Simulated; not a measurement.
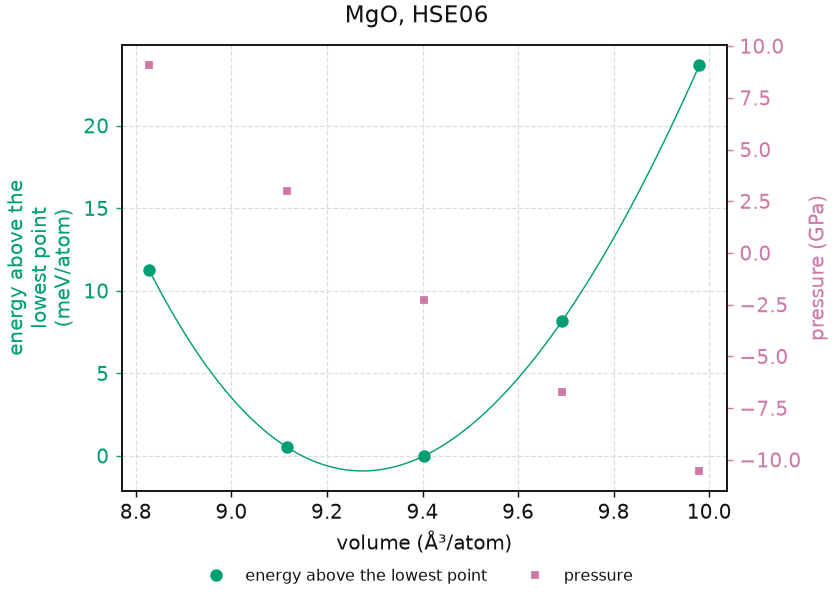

Calculation (development build): equation of state of a cubic crystal from periodic Kohn-Sham density functional theory without spin, third-order Birch-Murnaghan fit to the free energies; pressure corrected for the finite basis. Level: HSE06.

```tsv
setting	value
structure type	rock salt
atoms in cell	2
space group number	225
lattice centring	face-centred primitive
k mesh	4×4×4
occupation method	Fermi–Dirac
occupation width	0.05 eV
wave cutoff	700 eV
datasets	hard PAW
density tolerance	1e-10 eV
bands	12
density cutoff ratio	4
search for lower states	default
exchange singularity	regularized
```

Caption: Energy above the lowest point and pressure against volume for MgO, space group Fm-3m (No. 225) (one of a set of cubic test structures, which need not be the stable phase).

A third-order Birch–Murnaghan fit gives V0 = 9.27 Å³/atom, B0 = 167 GPa and B′ = 4.2. The energy above the lowest point is 11.2 meV/atom at volume 8.8280 Å³/atom and 23.7 meV/atom at 9.9795 Å³/atom; the lowest computed point is at volume 9.4038 Å³/atom (0.0 meV/atom), and no other minimum shows among the points. The pressure falls from 9.1 GPa at volume 8.8280 Å³/atom to −10.5 GPa at 9.9795 Å³/atom, and changes sign near 9.28 Å³/atom.

Caveats: modest k-mesh, values are not fully converged in k; pseudopotentials made with PBE, not this functional.
